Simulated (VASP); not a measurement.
System: AlN, space group Immm, 2 atoms in the cell, rocksalt type, shear (xy) strain +2.6%.

Space group Immm (No. 71). a = 2.819 Å, b = 2.892 Å, c = 4.038 Å, α = 90.00°, β = 90.00°, γ = 90.00°
```csv
atom,site,symmetry,x,y,z
Al,2a,mmm,0.0000,0.0000,0.0000
N,2c,mmm,0.5000,0.5000,0.0000
```

Level of theory: DFT, r2SCAN, plane waves, PAW, 10×10×10 k mesh, 520 eV cutoff; code VASP 6.6.1.

What will the density of states look like?

There is a gap; over the k points computed it is 5.07 eV (indirect; the smallest direct gap is 6.37 eV). The upper group of valence states starts about 8.8 eV under the valence-band top, with a gap beneath it; it holds about 6 electrons a cell.

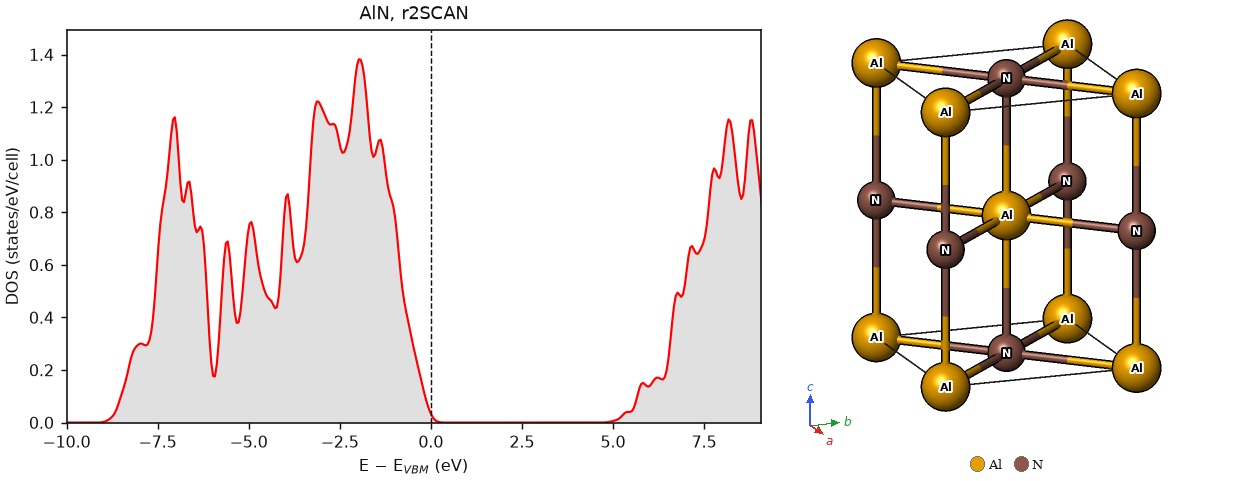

Density of states, beside the structure. Energies are counted from the top of the valence band. The curve is built from the levels of the k mesh with Gaussians 0.3 eV wide, which also blur the band edges.

Time and hardware: the r2SCAN single point behind this (2 atoms in its input) took 37 s on one MPI rank of Intel Xeon 6975P-C. Command: `mpirun -np 1 vasp_std`. The host was shared with other jobs.
